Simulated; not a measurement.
**Single-point calculation, with input and output: B64N64 (part 2 of 2)**

The same run, continued: B64N64 (F-43m, 128 atoms in the cell); DFT, r2SCAN, PAW, plane waves; cutoff 500 eV, 1×1×1 k-mesh, Fermi–Dirac smearing of 0.01 eV. The structure was built on a prototype by a generator.

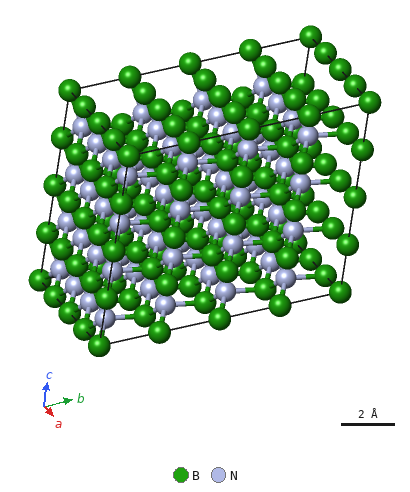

*The structure as given in the input (ball-and-stick view of the cell of the calculation, seen slightly off an axis).*

### Output, continued
```
--- Forces (eV/Å), atoms counted from 1 ---
  atom   1  B     -0.02417160    -0.02418091    -0.02417506
  atom   2  B     -0.02417960    -0.02417094    -0.02417745
  atom   3  B     -0.02417352    -0.02416967    -0.02417687
  atom   4  B     -0.02418600    -0.02416735    -0.02418406
  atom   5  B     -0.02417674    -0.02417260    -0.02417709
  atom   6  B     -0.02415934    -0.02418298    -0.02417996
  atom   7  B     -0.02417773    -0.02416559    -0.02417329
  atom   8  B     -0.02415965    -0.02417332    -0.02417227
  atom   9  B     -0.02417472    -0.02417292    -0.02417673
  atom  10  B     -0.02416501    -0.02416651    -0.02418011
  atom  11  B     -0.02417226    -0.02417445    -0.02417560
  atom  12  B     -0.02417316    -0.02417662    -0.02416968
  atom  13  B     -0.02416731    -0.02417384    -0.02417556
  atom  14  B     -0.02417332    -0.02418278    -0.02417475
  atom  15  B     -0.02417335    -0.02417128    -0.02417492
  atom  16  B     -0.02416750    -0.02416491    -0.02417840
  atom  17  B     -0.02417942    -0.02416772    -0.02417541
  atom  18  B     -0.02416950    -0.02417623    -0.02417223
  atom  19  B     -0.02417157    -0.02417267    -0.02418088
  atom  20  B     -0.02418114    -0.02416757    -0.02417693
  atom  21  B     -0.02417675    -0.02417343    -0.02417494
  atom  22  B     -0.02418928    -0.02417008    -0.02418514
  atom  23  B     -0.02417066    -0.02416580    -0.02417517
  atom  24  B     -0.02416983    -0.02417690    -0.02417235
  atom  25  B     -0.02417198    -0.02416861    -0.02417781
  atom  26  B     -0.02417403    -0.02417986    -0.02417465
  atom  27  B     -0.02417489    -0.02417518    -0.02417382
  atom  28  B     -0.02417332    -0.02417748    -0.02416124
  atom  29  B     -0.02417370    -0.02417393    -0.02418115
  atom  30  B     -0.02417074    -0.02418186    -0.02417792
  atom  31  B     -0.02417872    -0.02417632    -0.02418123
  atom  32  B     -0.02417666    -0.02418352    -0.02418094
  atom  33  B     -0.02417400    -0.02417251    -0.02416673
  atom  34  B     -0.02417432    -0.02416619    -0.02417277
  atom  35  B     -0.02417835    -0.02418271    -0.02417434
  atom  36  B     -0.02418128    -0.02417862    -0.02417445
  atom  37  B     -0.02417660    -0.02417355    -0.02417448
  atom  38  B     -0.02416726    -0.02418130    -0.02416943
  atom  39  B     -0.02417991    -0.02417883    -0.02416234
  atom  40  B     -0.02417553    -0.02416619    -0.02416448
  atom  41  B     -0.02416930    -0.02417107    -0.02417708
  atom  42  B     -0.02418048    -0.02417783    -0.02417176
  atom  43  B     -0.02417653    -0.02417094    -0.02418066
  atom  44  B     -0.02417553    -0.02416942    -0.02418115
  atom  45  B     -0.02417289    -0.02416705    -0.02415793
  atom  46  B     -0.02417485    -0.02416946    -0.02417078
  atom  47  B     -0.02417442    -0.02417148    -0.02416675
  atom  48  B     -0.02417151    -0.02416908    -0.02416644
  atom  49  B     -0.02417188    -0.02418117    -0.02416729
  atom  50  B     -0.02416832    -0.02416891    -0.02416758
  atom  51  B     -0.02416671    -0.02418102    -0.02417308
  atom  52  B     -0.02416830    -0.02416630    -0.02416516
  atom  53  B     -0.02418057    -0.02417457    -0.02416751
  atom  54  B     -0.02416642    -0.02416570    -0.02417312
  atom  55  B     -0.02417674    -0.02417823    -0.02416919
  atom  56  B     -0.02416694    -0.02418011    -0.02417665
  atom  57  B     -0.02416788    -0.02417229    -0.02417457
  atom  58  B     -0.02417536    -0.02417063    -0.02417038
  atom  59  B     -0.02417751    -0.02417269    -0.02417177
  atom  60  B     -0.02417335    -0.02417270    -0.02417199
  atom  61  B     -0.02416751    -0.02416943    -0.02417055
  atom  62  B     -0.02417514    -0.02416999    -0.02417766
  atom  63  B     -0.02417420    -0.02418371    -0.02416778
  atom  64  B     -0.02417410    -0.02417945    -0.02416727
  atom  65  N      0.02417052     0.02417013     0.02417566
  atom  66  N      0.02416699     0.02417541     0.02417221
  atom  67  N      0.02417705     0.02416959     0.02417284
  atom  68  N      0.02416962     0.02417853     0.02416882
  atom  69  N      0.02417413     0.02418029     0.02417467
  atom  70  N      0.02417488     0.02417108     0.02417973
  atom  71  N      0.02416638     0.02417526     0.02417296
  atom  72  N      0.02417766     0.02416834     0.02417110
  atom  73  N      0.02417358     0.02417435     0.02417332
  atom  74  N      0.02417705     0.02417169     0.02416785
  atom  75  N      0.02417343     0.02417182     0.02417325
  atom  76  N      0.02416947     0.02417252     0.02417395
  atom  77  N      0.02417652     0.02416743     0.02417012
  atom  78  N      0.02417160     0.02417810     0.02417631
  atom  79  N      0.02417074     0.02417142     0.02417271
  atom  80  N      0.02417384     0.02416723     0.02416973
  atom  81  N      0.02416755     0.02417702     0.02416256
  atom  82  N      0.02416863     0.02417165     0.02417423
  atom  83  N      0.02417156     0.02418157     0.02417104
  atom  84  N      0.02417205     0.02417235     0.02417730
  atom  85  N      0.02417641     0.02416938     0.02417256
  atom  86  N      0.02417082     0.02417463     0.02417655
  atom  87  N      0.02417427     0.02417472     0.02417014
  atom  88  N      0.02417066     0.02417101     0.02417183
  atom  89  N      0.02417152     0.02417665     0.02416958
  atom  90  N      0.02417491     0.02417087     0.02417579
  atom  91  N      0.02416744     0.02417749     0.02416958
  atom  92  N      0.02417443     0.02416716     0.02417583
  atom  93  N      0.02417164     0.02416977     0.02416996
  atom  94  N      0.02417510     0.02417040     0.02417643
  atom  95  N      0.02417656     0.02416884     0.02417742
  atom  96  N      0.02418063     0.02417059     0.02417393
  atom  97  N      0.02417295     0.02416600     0.02417314
  atom  98  N      0.02416903     0.02418115     0.02416732
  atom  99  N      0.02417350     0.02417579     0.02417140
  atom 100  N      0.02417548     0.02417426     0.02416720
  atom 101  N      0.02417051     0.02416777     0.02416958
  atom 102  N      0.02417693     0.02417431     0.02417389
  atom 103  N      0.02417652     0.02417644     0.02417476
  atom 104  N      0.02416555     0.02416917     0.02417773
  atom 105  N      0.02417360     0.02417145     0.02417023
  atom 106  N      0.02417046     0.02417062     0.02417712
  atom 107  N      0.02417480     0.02417304     0.02416903
  atom 108  N      0.02417201     0.02417901     0.02416940
  atom 109  N      0.02417226     0.02416638     0.02417347
  atom 110  N      0.02417119     0.02417155     0.02417678
  atom 111  N      0.02417302     0.02417220     0.02417844
  atom 112  N      0.02417588     0.02417442     0.02417306
  atom 113  N      0.02416750     0.02417224     0.02417185
  atom 114  N      0.02416906     0.02417295     0.02417194
  atom 115  N      0.02417878     0.02416755     0.02417045
  atom 116  N      0.02417356     0.02417025     0.02417884
  atom 117  N      0.02417047     0.02417642     0.02417227
  atom 118  N      0.02417539     0.02417872     0.02417027
  atom 119  N      0.02416938     0.02416808     0.02417129
  atom 120  N      0.02416629     0.02417331     0.02416480
  atom 121  N      0.02417903     0.02417722     0.02417463
  atom 122  N      0.02417244     0.02417294     0.02417103
  atom 123  N      0.02417152     0.02417040     0.02417321
  atom 124  N      0.02417568     0.02417674     0.02417593
  atom 125  N      0.02416930     0.02416801     0.02417067
  atom 126  N      0.02417427     0.02417191     0.02417209
  atom 127  N      0.02417734     0.02417146     0.02417499
  atom 128  N      0.02417286     0.02417618     0.02417819
  max |Σ_I F_I| component: 5.25e-5 eV/Å
--- Band table (eV) ---
  k-point 0: bands = ["-10.1339", "-9.3543", "-8.8494", "-8.8494", "-8.8494", "-8.5930", "-8.5930", "-8.5930", "-8.3610", "-8.3610", ... 174 levels left out ..., "6.8934", "6.8934", "7.1575", "7.1575", "7.1575", "7.2524", "7.2524", "7.2524", "7.3536", "7.4959", "7.4959", "7.4959", "7.4959", "7.4959", "7.4959", "7.5548", "7.5548", "7.5548", "7.6026", "7.6026", "7.6026", "7.6151", "7.6151", "7.6151", "7.9309", "7.9309", "7.9309", "8.4145", "8.4145",
      "8.4145", "8.5110", "8.5110", "8.5110", "8.7076", "8.7076", "8.7076", "8.7076", "8.7076", "8.7076", "8.7622", "8.7622", "8.7622", "8.8042", "8.8042", "8.8042", "8.9528", "8.9528", "8.9528", "9.1381", "9.1381", "9.1381", "9.1748", "9.1748", "9.4928", "9.4928", "9.4928", "9.5979", "9.5979", "9.5979", "9.6172", "9.6172", "10.0851", "10.0851", "10.0851", "10.1281", "10.1281", "10.1281", "10.3687", "10.3687",
      "10.5933", "11.0390", "11.0390", "16.4865", "16.4865", "16.4865", "18.3274", "18.3274", "18.3274", "18.4286", "18.4286", "18.4286", "18.9815", "18.9815", "18.9815", "19.2564", "19.2564", "19.2564", "19.4385", "19.4385", "19.4385", "19.4385", "19.4385", "19.4385", "19.7845", "19.7845", "19.7845", "20.0599", "20.0599", "20.0599", "20.0599", "20.0599", "20.0599", "20.3930", "20.3930", "20.3930", "20.8848", "20.9066", "20.9066", "20.9436",
      "20.9436", "20.9436", "21.0950", "21.0950", "21.0950", "21.0950", "21.0950", "21.0950", "21.2142", "21.2142", "21.2142", "21.2961", "21.2961", "21.2961", "21.3511", "21.7505", "21.8674", "21.8674", "21.8674", "21.8806", "21.8806", "21.9131", "21.9131", "21.9131", "21.9131", "21.9131", "21.9132", "21.9900", "22.1136", "22.1136", "22.1136", "22.2565", "22.2565", "22.2565", "22.2647", "22.2647", "22.2647", "22.2876", "22.2876", "22.2876",
      "22.6076", "22.6076", "22.6217", "22.6217", "22.6217", "22.6358", "22.6989", "22.6989", "22.7989", "22.7989", "22.7989", "22.8649", "22.8649", "22.8649", "23.0134", "23.0134", "23.0134", "23.1686", "23.1686", "23.1686", "23.2744", "23.2744", "23.2744", "23.2744", "23.2744", "23.2744", "23.4064", "23.4064", "23.4064", "23.5556", "23.5556", "23.5556", "23.9321", "23.9321", "23.9321", "23.9690", "23.9690", "23.9690", "24.0365", "24.0365",
      "24.0365", "24.6749", "24.6749", "24.6749", "24.7085", "24.7085", "24.7085", "24.7085", "24.7085", "24.7085", "24.7130"]
--- Löwdin populations: 128 sites ---
  site symbol       q [e]
     0      B      2.6427
     1      B      2.6427
     2      B      2.6427
     3      B      2.6427
     4      B      2.6427
     5      B      2.6427
     6      B      2.6426
     7      B      2.6427
     8      B      2.6427
     9      B      2.6427
    10      B      2.6427
    11      B      2.6426
    12      B      2.6426
    13      B      2.6427
    14      B      2.6427
    15      B      2.6427
    16      B      2.6427
    17      B      2.6427
    18      B      2.6427
    19      B      2.6427
    20      B      2.6427
    21      B      2.6427
    22      B      2.6427
    23      B      2.6427
    24      B      2.6426
    25      B      2.6426
    26      B      2.6427
    27      B      2.6427
    28      B      2.6427
    29      B      2.6426
    30      B      2.6427
    31      B      2.6427
    32      B      2.6427
    33      B      2.6427
    34      B      2.6427
    35      B      2.6427
    36      B      2.6427
    37      B      2.6427
    38      B      2.6427
    39      B      2.6427
    40      B      2.6427
    41      B      2.6426
    42      B      2.6426
    43      B      2.6427
    44      B      2.6427
    45      B      2.6427
    46      B      2.6426
    47      B      2.6427
    48      B      2.6427
    49      B      2.6427
    50      B      2.6427
    51      B      2.6427
    52      B      2.6427
    53      B      2.6427
    54      B      2.6427
    55      B      2.6427
    56      B      2.6427
    57      B      2.6427
    58      B      2.6427
    59      B      2.6426
    60      B      2.6427
    61      B      2.6427
    62      B      2.6426
    63      B      2.6427
    64      N      5.3268
    65      N      5.3268
    66      N      5.3268
    67      N      5.3267
    68      N      5.3268
    69      N      5.3268
    70      N      5.3268
    71      N      5.3268
    72      N      5.3268
    73      N      5.3268
    74      N      5.3268
    75      N      5.3268
    76      N      5.3268
    77      N      5.3268
    78      N      5.3268
    79      N      5.3268
    80      N      5.3268
    81      N      5.3268
    82      N      5.3268
    83      N      5.3268
    84      N      5.3268
    85      N      5.3267
    86      N      5.3268
    87      N      5.3268
    88      N      5.3268
    89      N      5.3268
    90      N      5.3268
    91      N      5.3268
    92      N      5.3268
    93      N      5.3268
    94      N      5.3268
    95      N      5.3268
    96      N      5.3268
    97      N      5.3268
    98      N      5.3267
    99      N      5.3268
   100      N      5.3268
   101      N      5.3268
   102      N      5.3268
   103      N      5.3268
   104      N      5.3268
   105      N      5.3268
   106      N      5.3268
   107      N      5.3268
   108      N      5.3268
   109      N      5.3268
   110      N      5.3268
   111      N      5.3268
   112      N      5.3268
   113      N      5.3268
   114      N      5.3268
   115      N      5.3268
   116      N      5.3268
   117      N      5.3268
   118      N      5.3268
   119      N      5.3268
   120      N      5.3268
   121      N      5.3268
   122      N      5.3268
   123      N      5.3268
   124      N      5.3268
   125      N      5.3268
   126      N      5.3268
   127      N      5.3268
  spilling = 0.003824 (of n_electrons = 512.000000)
```

### Results in brief

- outcome: converged
- space group (tolerance 0.01 Å): F-43m (216)
- electrons treated: 512
- free energy: −34814.0266 eV
- Fermi energy: 13.761 eV
- largest force (length of the vector): 0.042 eV/Å
- hardware: 7 CPU threads, shared host
- wall time: 57 s (CPU time 6 min)
- peak memory: 3.9 GiB

The k-point mesh may be coarse for a cell of this size, so the results may not be converged.
